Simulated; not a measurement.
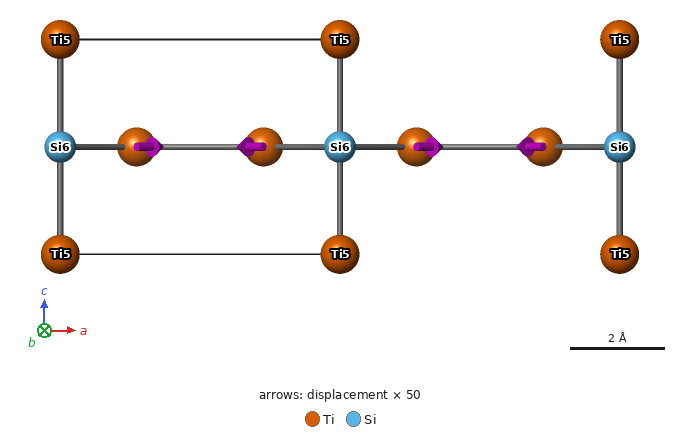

This is a relaxation of a crystal of Ti5Si (a generated structure, set up in P4/mmm). The starting structure is drawn; purple arrows show the displacements (the part carried along by the change of the cell is left out), 50 times their true length.

A ball-and-stick model of the cell of the calculation, repeated 2 × 1 × 1 with one cell outlined, seen along the b axis.

Theory: DFT PBE, scalar-relativistic, plane waves, PAW. Settings: plane-wave cutoff 420 eV; k-point mesh 6 × 6 × 8; occupations gaussian; smearing width 0.1 eV; collinear spin; cell and atoms relaxed; force threshold 0.01 eV/Å; at most 80 steps.

Atoms of which element are displaced furthest, and by how much?

Answer. Titanium: up to 0.016 Å, against 0.000 Å for silicon.

Describe the change and its energy.

Answer. The largest moves relative to the cell, 0.016 Å, are those of Ti atoms. Si stays in place. Cell: a = b 5.972 → 5.949 Å (−0.4 %), c 4.587 → 4.616 Å (+0.6 %). Volume −0.1 %. Near-neighbour distances that change, for instance: Ti–Ti 2.711 → 2.677 Å, Si–Ti 2.293 → 2.308 Å. The space group stays P4/mmm (No. 123). After 3 accepted moves (4 points after the start) the energy has fallen by 6.9 meV per cell of the calculation. The largest force component goes from 0.085 to 0.00037 eV/Å. Pressure: 0.04 GPa at the start and 0.00 GPa at the end. At 1 point the geometry stayed and the basis and grid were re-selected for the new cell (energy shift of less than 0.05 meV per cell of the calculation at most each time).

The PBE cell relaxation behind this (6 atoms in its input) took 1.9 min on one thread of AMD EPYC 9R45 (Zen 5), with a peak memory of 0.82 GiB. Command: `dft run input.yaml --threads 1 --pin off --max-ram 2560MiB --backend cpu --events-out ev --progress --plain --runs-dir out`. The host was shared, so the time is rough. The program was a development build.
